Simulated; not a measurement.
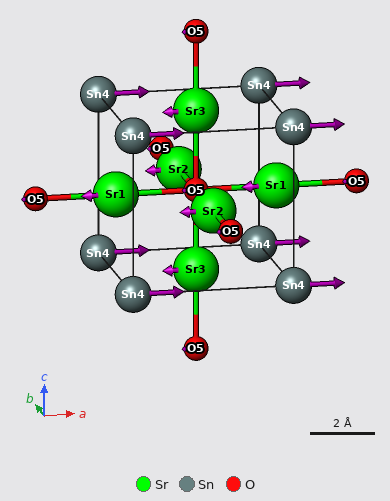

The lowest optical mode of crystalline Sr3SnO (a generated structure), space group Pm-3m (No. 221), at the zone centre. The purple arrows are the displacements of the atoms (eigenvector over the root of the mass), of arbitrary overall length and sign. The picture is a ball-and-stick view of the cell of the calculation, seen slightly off an axis.

All numbers below come from an electronic-structure code, DFT PBE, scalar-relativistic, plane waves, PAW. Settings: plane-wave cutoff 420 eV; k-point mesh 8 × 8 × 8; occupations fermi dirac; smearing width 0.15 eV; no spin polarisation.

The frequencies depend somewhat on the k-mesh and the smearing.

Is this crystal at a minimum with respect to the drawn distortion?

Answer. Yes: this softest mode has a real frequency, and so have all others here. That speaks for this wave vector alone: the rest of the zone isn't judged here. This is the T₁u mode (triply degenerate; one member of the set is drawn) at 2.52 THz, the lowest optical level, infrared-active by symmetry. The Sn sublattice moves against the Sr and O sublattices, along a; it stretches short O–Sr bonds (2.59 Å); the kinetic energy is shared as Sn 70 %, Sr 30 %. In this calculation the crystal has no gap, so free carriers would screen its infrared response.

The PBE phonon run behind this needed 5.3 min of wall time on one thread of Arm Neoverse V1, with a peak memory of 1.7 GiB. Launch command: `dft run input.yaml --threads 1 --pin off --max-ram 2560MiB --backend cpu --events-out ev --progress --plain --runs-dir out`. The host was shared with other jobs. The program was a development build.
